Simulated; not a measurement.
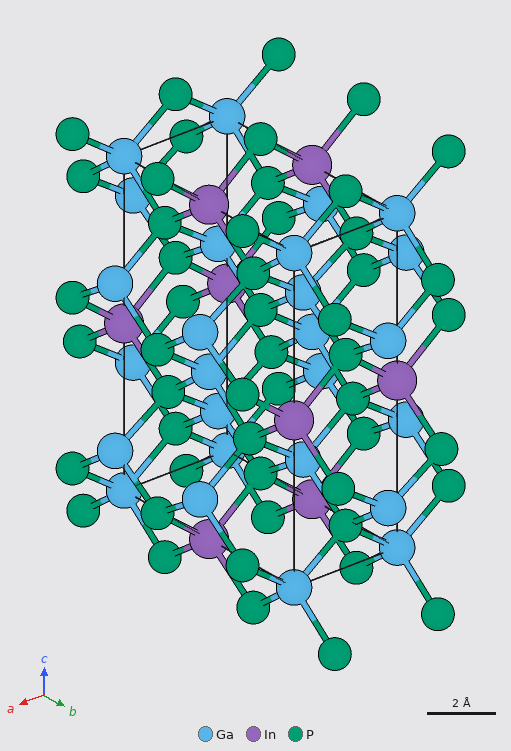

Ball-and-stick drawing of the structure, looking from a general direction. One conventional unit cell is framed, with atoms on its boundary repeated. Outside the box, the atoms bonded to those within are drawn.

InGa3P4, space group Amm2 (No. 38), a = 3.93 Å, b = 7.88 Å, c = 11.15 Å, α = 90.00°, β = 90.00°, γ = 90.00°.

Calculation details: difference of finished runs, DFT, r2SCAN, plane waves, PAW; a basis cut at 500 eV.

**Classify it as metallic or gapped, with the value.**

A semiconductor at this level, with a gap of 1.48 eV.

It goes back to a structure type filled with these elements by a generator (whether the compound takes this form wasn't checked). Earlier steps of the study may have refined or changed the cell and positions. It was the input of a calculation with the program.
